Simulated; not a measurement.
System: AlGa₃N₄, space group P-4m2 (No. 115) (cell built by us, not taken from a database).

Starting cell:
```yaml
crystal:
  lattice:
    - [3.19275, 0.00000, 0.00000]
    - [0.00000, 3.19275, 0.00000]
    - [0.00000, 0.00000, 9.00830]
  atoms:
    - { symbol: Al, position: [0.50000, 0.50000, 0.50000] }
    - { symbol: Ga, position: [0.00000, 0.00000, 0.74548] }
    - { symbol: Ga, position: [0.00000, 0.00000, 0.25452] }
    - { symbol: Ga, position: [0.50000, 0.50000, 0.00000] }
    - { symbol: N, position: [0.50000, 0.00000, 0.61699] }
    - { symbol: N, position: [0.00000, 0.50000, 0.38301] }
    - { symbol: N, position: [0.50000, 0.00000, 0.12712] }
    - { symbol: N, position: [0.00000, 0.50000, 0.87288] }
```

Computed with an electronic-structure code: proper piezoelectric stress tensor of an insulator from Berry phases at small strains, Voigt columns xx yy zz yz xz xy, Cartesian axes of the cell vectors; plane waves with PAW datasets, Γ-centred k mesh. Level: PBE, no spin polarisation.

- wave cutoff: 420 eV
- k mesh: 8×8×4
- occupations: fixed
- pressure: 0 GPa
- ions: relaxed
- strain amplitude: 0.002

What does the calculation give for the piezoelectric tensor e in Voigt notation?

The largest components, equal in size at 0.312 C/m², are e31 and e32. Four components exceed 1 % of the largest: e15 = −0.277, e24 = 0.277, e31 = −0.312, e32 = 0.312 C/m².

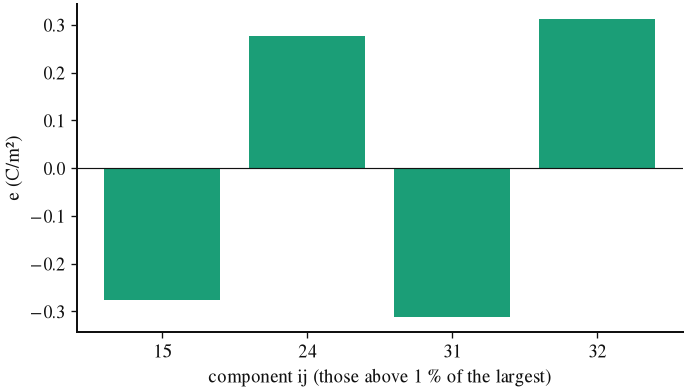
